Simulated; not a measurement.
Geometry relaxation of Mo (part 2 of 2)

Mo (Fd-3m, 2 atoms in the cell); DFT, PBE, PAW with the program's default frozen-core files, scalar-relativistic, no spin polarisation; cutoff 420 eV, 13×13×13 k-mesh, Fermi–Dirac smearing of 0.08 eV. The structure was built on a prototype by a generator; it need not be a known phase. Its volume is 0.90 times that of the source entry. It belongs to a series of runs on one base structure; here: diamond relaxed under pressure, PAW files.

Geometry of the input (Å; fractional positions):
```
0.0000  2.4228  2.4228
2.4228  0.0000  2.4228
2.4228  2.4228  0.0000
Mo -0.1250  -0.1250  -0.1250
Mo 0.1250  0.1250  0.1250
```

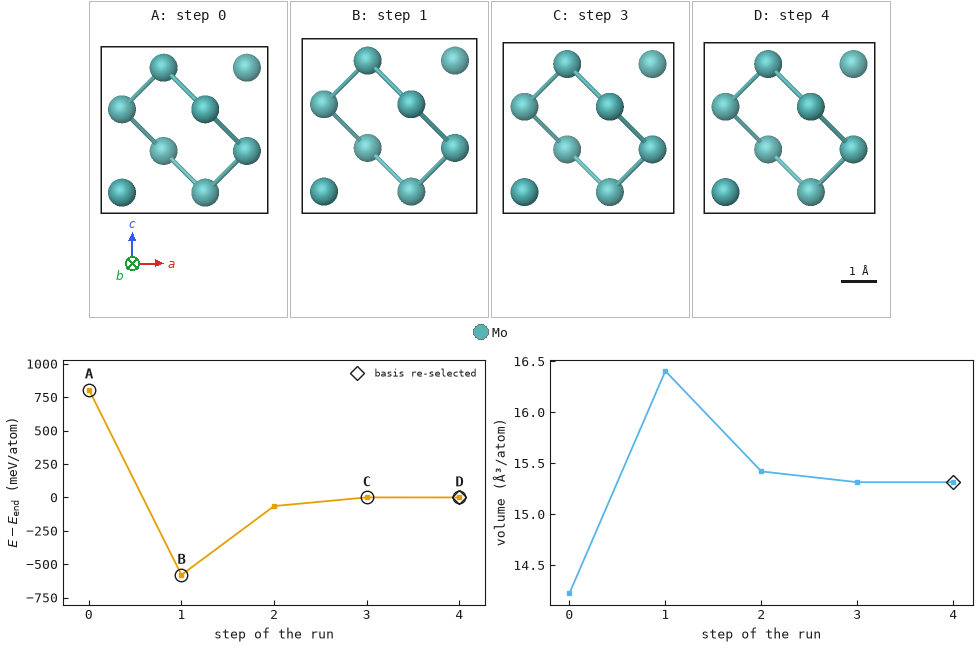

Figure 1. Frames of the relaxation (ball-and-stick view of the cell 4 times as large as that of the calculation, set on its symmetry axes, along the b axis) above the curves, on which the letters mark them (the first geometry is step 0 here and step 1 in the log).

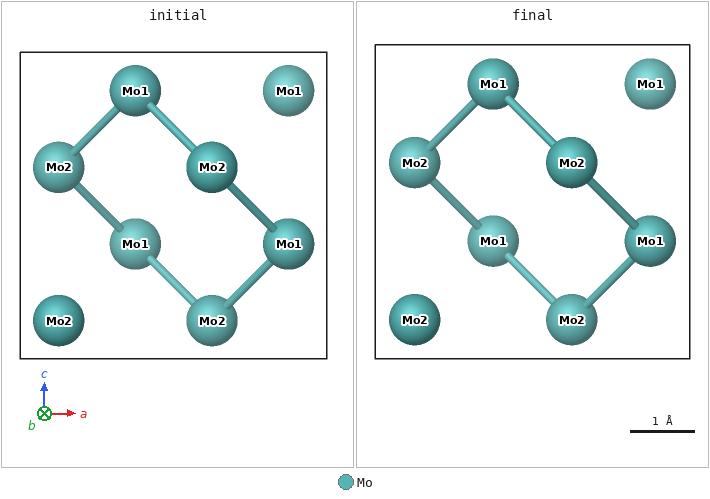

Figure 2. Before (left) and after (right) the relaxation, at one scale (ball-and-stick view of the cell 4 times as large as that of the calculation, set on its symmetry axes, along the b axis). Over 3 geometry steps the energy falls by 808 meV per atom. All forces vanish by symmetry, so only the cell relaxes. The pressure goes from 139.24 to 100.01 GPa. No atom moves by more than 0.005 Å relative to the cell. Cell: a = b = c 4.846 → 4.967 Å (+2.5 %). Volume +7.7 %. Among the contacts that change: Mo1–Mo2 2.098 → 2.151 Å. The space group stays Fd-3m (No. 227). A last SCF at the same geometry on a re-selected plane-wave basis shifts the energy by −0.3 meV per atom. (Atoms are counted from 1 in the order of the input.)

```
basis re-selected at this cell: Δ(F+E_penalty+E_count) = -6.897e-4 eV, ΔP = -0.014 GPa vs the last step (what re-selecting the basis moved, of the pressure what is left beyond the Pulay correction that the steps carried, after the strain that the cell walked since its last selection, with what the two solves' SCF thresholds leave and, on support functions, any second-order correction that the steps lacked; it is no measure of the basis error at this ecutwfc). This SCF's stress stands 6.49e-3 GPa from its target on what of the cell is left free (relax.cell.stress_tol is 5.00e-2 GPa) and its largest allowed force component is 6.85e-16 eV/Å (relax.f_tol is 5.00e-3 eV/Å): within both
SCF converged after 8 iterations
Free energy (F): -9904.222546 eV
Harris-Foulkes:  -9904.222546 eV  (|F-HF|=0.00e0)
Internal energy: -9904.187730 eV  (E = F + TS)
E sigma→0 (E₀):  -9904.205138 eV
Entropy (-TS):   -0.034816 eV (-17.408 meV/atom)
Fermi energy:    21.276105 eV
--- Per-component energies (eV) ---
  E_band       = -102.136653
  E_kinetic    = 917.307629
  E_local      = -2004.079349  (includes V_loc(G=0)·N_el)
  E_nonlocal   = 305.007857
  E_hartree    = 723.287632
  E_xc         = -373.266663
  E_vxc        = -466.635536  (∫ρ·V_xc dr)
  E_paw        = -6411.344722  (= ΣΔE_a)
  E_vpaw       = -300.312611  (= ΣTr[D̂ρ^β])
  E_aug_tail   = 0.000094  (compensation charges beyond the density's cutoff)
  E_ewald      = -3061.100206
  E_smearing   = -0.034816  (= −TS)
  E_closure    = -0.000000  (closes the sum)
  Σ components = -9904.222546   (vs F -9904.222546, Δ=0.00e0)
--- Forces (eV/Å), atoms counted from 1 ---
  atom   1  Mo     0.00000000     0.00000000     0.00000000
  atom   2  Mo    -0.00000000    -0.00000000    -0.00000000
  max |Σ_I F_I| component: 7.40e-17 eV/Å
--- Stress (GPa, compression-positive) ---
      100.006495       0.000000       0.000000
        0.000000     100.006495       0.000000
        0.000000       0.000000     100.006495
  P = ⅓ Tr σ = 100.0065 GPa (1000.065 kbar)
--- Band table (eV; the first three rows and the last of 84) ---
  k-point 0: bands = ["-40.4098", "-37.9464", "-15.0402", "-15.0402", "-15.0402", "-12.2471", "-12.2471", "-12.2471", "15.0331", "16.7753", "16.7753", "19.0974", "19.0974", "19.0974", "23.1659", "23.1659", "23.1659", "27.9214"]
  k-point 1: bands = ["-40.3858", "-37.9767", "-15.0643", "-15.0643", "-15.0401", "-12.2354", "-12.2171", "-12.2171", "15.1869", "16.7047", "16.7047", "19.0677", "19.2454", "19.2454", "22.8888", "23.0980", "23.0980", "27.8920"]
  k-point 2: bands = ["-40.3163", "-38.0641", "-15.1287", "-15.1287", "-15.0418", "-12.2004", "-12.1366", "-12.1366", "15.6071", "16.5806", "16.5806", "19.0268", "19.5303", "19.5303", "22.1757", "22.9812", "22.9812", "27.8002"]
  k-point 83: bands = ["-39.3612", "-39.1410", "-15.8333", "-15.7628", "-13.7091", "-13.3277", "-11.3607", "-11.2960", "15.2710", "15.3721", "18.6425", "19.3397", "20.6340", "21.3320", "22.0192", "22.1146", "26.5881", "26.6363"]
--- Relaxed structure (4 steps of the walk, 4 accepted, 1 SCFs on fresh bases) ---
  F+E_penalty+E_count = -9904.22254597 eV   max|allowed force component| = 6.846e-16 eV/Å   (the final SCF, on the basis selected at the relaxed cell)
  cell:  # Å, volume = 30.6283 Å³
    - [8.789516703383736e-34, 2.48331048742111, 2.48331048742111]
    - [2.48331048742111, -8.471055951327763e-34, 2.48331048742111]
    - [2.48331048742111, 2.48331048742111, 9.107977508800867e-34]
  atoms:
    - { symbol: Mo, position: [-0.125, -0.125, -0.125] }
    - { symbol: Mo, position: [0.125, 0.125, 0.125] }
```

### File rho_z.tsv
```
# z_ang	rho[e/angstrom^3]
# format = dft-planar-average/11
# lattice	0.000000000	2.483310487	2.483310487
# lattice	2.483310487	-0.000000000	2.483310487
# lattice	2.483310487	2.483310487	0.000000000
# sites	2
# site	42	-0.620827622	-0.620827622	-0.620827622
# site	42	0.620827622	0.620827622	0.620827622
0.000000	1.635377e0
0.146330	1.601166e0
0.292661	1.511184e0
0.438991	1.390189e0
0.585322	1.252901e0
0.731652	1.096875e0
0.877983	9.166398e-1
1.024313	7.236165e-1
1.170644	5.448667e-1
1.316974	4.048485e-1
1.463305	3.141519e-1
1.609635	2.684252e-1
1.755966	2.553784e-1
1.902296	2.684252e-1
2.048627	3.141519e-1
2.194957	4.048485e-1
2.341288	5.448667e-1
2.487618	7.236165e-1
2.633949	9.166398e-1
2.780279	1.096875e0
2.926609	1.252901e0
3.072940	1.390189e0
3.219270	1.511184e0
3.365601	1.601166e0
```

### Trajectory as extended XYZ (Å, eV, eV/Å), 5 frames, from step=1 to step=5
```
2
Lattice="0.0000 2.4228 2.4228 2.4228 0.0000 2.4228 2.4228 2.4228 0.0000" Properties=species:S:1:pos:R:3:forces:R:3 step=1 energy=-9902.60680 pressure_GPa=139.24
Mo   -0.6057   -0.6057   -0.6057    0.0000   0.0000   0.0000
Mo    0.6057    0.6057    0.6057    0.0000   0.0000   0.0000
2
Lattice="0.0000 2.5409 2.5409 2.5409 0.0000 2.5409 2.5409 2.5409 0.0000" Properties=species:S:1:pos:R:3:forces:R:3 step=2 energy=-9905.38216 pressure_GPa=71.99
Mo   -0.6352   -0.6352   -0.6352    0.0000   0.0000   0.0000
Mo    0.6352    0.6352    0.6352    0.0000   0.0000   0.0000
2
Lattice="0.0000 2.4890 2.4890 2.4890 0.0000 2.4890 2.4890 2.4890 0.0000" Properties=species:S:1:pos:R:3:forces:R:3 step=3 energy=-9904.35154 pressure_GPa=96.88
Mo   -0.6223   -0.6223   -0.6223    0.0000   0.0000   0.0000
Mo    0.6223    0.6223    0.6223    0.0000   0.0000   0.0000
2
Lattice="0.0000 2.4833 2.4833 2.4833 0.0000 2.4833 2.4833 2.4833 0.0000" Properties=species:S:1:pos:R:3:forces:R:3 step=4 energy=-9904.22186 pressure_GPa=100.02
Mo   -0.6208   -0.6208   -0.6208    0.0000   0.0000   0.0000
Mo    0.6208    0.6208    0.6208    0.0000   0.0000   0.0000
2
Lattice="0.0000 2.4833 2.4833 2.4833 0.0000 2.4833 2.4833 2.4833 0.0000" Properties=species:S:1:pos:R:3:forces:R:3 step=5 energy=-9904.22255 pressure_GPa=100.01
Mo   -0.6208   -0.6208   -0.6208    0.0000   0.0000   0.0000
Mo    0.6208    0.6208    0.6208    0.0000   0.0000   0.0000
```

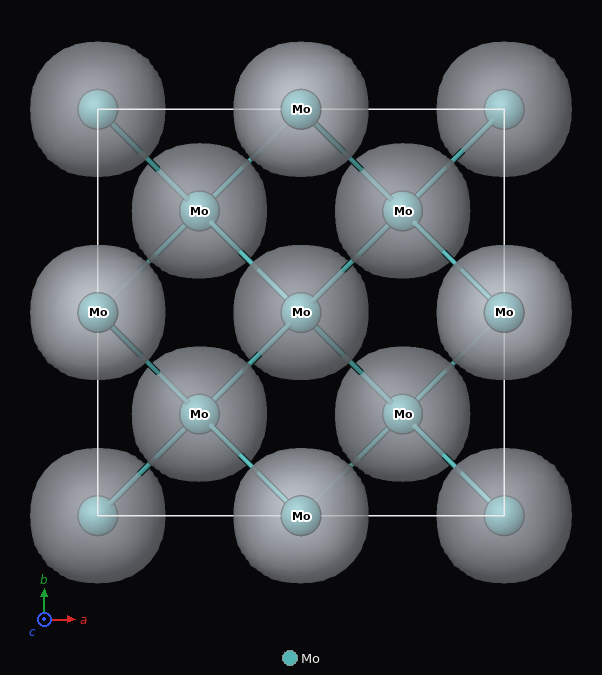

Figure 3. Isosurface of the valence pseudo-density at 1.5 e/Å³ (grey), seen along the c axis. Sticks mark near contacts. The outline is the cell set on symmetry axes. At this value the density breaks into separate islands; it holds about 65 % of the electrons treated as valence (semicore included). It is pinched off along the Mo–Mo (2.15 Å) contacts. On the grid the lowest density along these lines, outside the cores, is 1.1 e/Å³ (Mo–Mo, 2.15 Å). In a PAW calculation such maps are meaningful between the atoms, not at the nuclei.

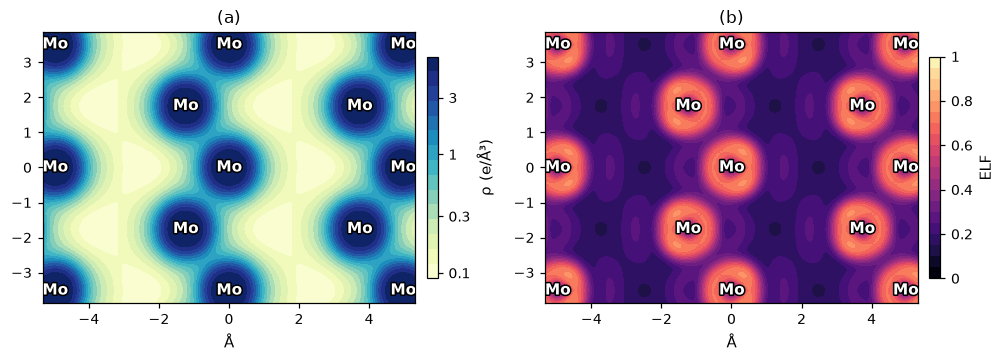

Figure 4. (a) valence electron density; (b) ELF on the (110) plane of the conventional cell. Atoms in the plane: Mo. Mo–Mo (2.15 Å): the density is about 1.1 e/Å³ at the midpoint; the ELF is about 0.30 at the midpoint; no localised pair between them. Away from the nuclei the density in this plane falls to 0.09 e/Å³ at its lowest. The strong features right at Mo lie inside the PAW spheres (semicore, d or f shells) and say nothing about bonding.

Time and hardware: the run behind this (2 atoms in its input) took 6.5 s of wall time on one thread of Intel Xeon 6975P-C (Granite Rapids), with a peak memory of 0.37 GiB. Command: `dft run input.yaml --threads 1 --pin off --max-ram 3584MiB --backend cpu --events-out ev --progress --plain --runs-dir out`. The host was shared, and the program was a development build.
